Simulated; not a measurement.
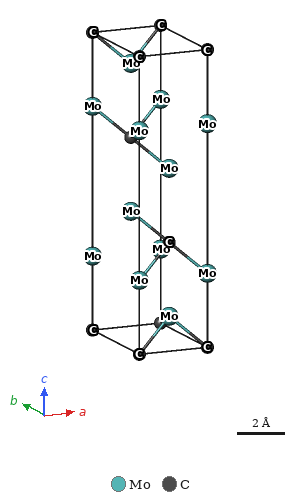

Normal modes of crystalline Mo₂C (a generated structure), space group R-3m (No. 166), at the zone centre. Style: ball-and-stick. Shown: the conventional cell (3 times the calculation's cell), from a free direction. Lengths and directions refer to the drawn axes.

Computed with an electronic-structure code, DFT PBE, scalar-relativistic, plane waves, PAW.

Input file:
```yaml
crystal:
  lattice:
    - [1.4960007567, 0.8637164563, 4.8299163287]
    - [-1.4960007567, 0.8637164563, 4.8299163287]
    - [0.0, -1.7274328625, 4.8299163377]
  atoms:
    - { symbol: Mo, position: [0.7515273559, 0.7515273559, 0.7515273559] }
    - { symbol: Mo, position: [0.2484726441, 0.2484726441, 0.2484726441] }
    - { symbol: C, position: [0.0, 0.0, 0.0] }
basis:
  ecutwfc: 420
kpoints:
  mp_grid: { grid: [18, 18, 18] }
hamiltonian:
  xc: pbe
scf:
  occupations: { method: fermi_dirac, width: 0.15 }
output:
  eigenvalues: true
phonons:
  method: dfpt
  eigenvectors: true
```

Launched with:
```bash
dft run input.yaml --threads 1 --pin off --max-ram 3072MiB --backend cpu --events-out ev --progress --plain --runs-dir out
```

The frequencies depend somewhat on the k-mesh and the smearing.

Give the spectrum at this point.

The calculation's cell holds 3 atoms, so there are 6 optical modes, in 4 levels. The optical modes span E_g + A₁g + E_u + A₂u. No level is unstable.

```json
{"level": "1", "symmetry": "E_g", "frequency (cm⁻¹)": "158", "activity": "Raman-active"}
{"level": "2", "symmetry": "A₁g", "frequency (cm⁻¹)": "280", "activity": "Raman-active"}
{"level": "3", "symmetry": "E_u", "frequency (cm⁻¹)": "602", "activity": "infrared-active"}
{"level": "4", "symmetry": "A₂u", "frequency (cm⁻¹)": "624", "activity": "infrared-active"}
```

In this calculation the crystal has no gap, so free carriers would screen its infrared response.

The displacement patterns (one member of each degenerate set):

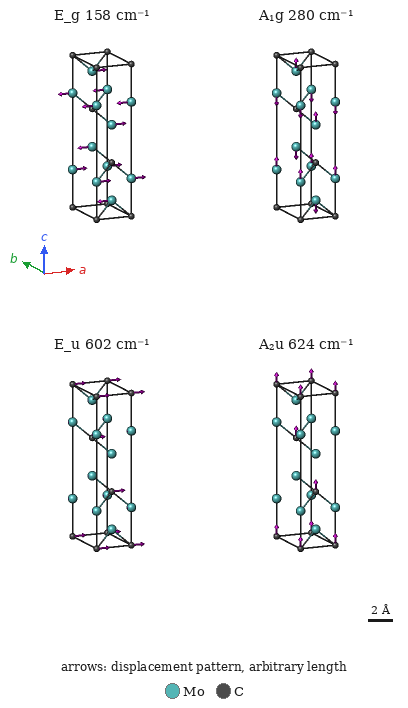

Time and hardware: the PBE phonon run behind this took 11 min of wall time on one thread of AMD EPYC 9R45 (Zen 5), with a peak memory of 2.7 GiB. The host was shared, so the time is rough. The program was a development build.
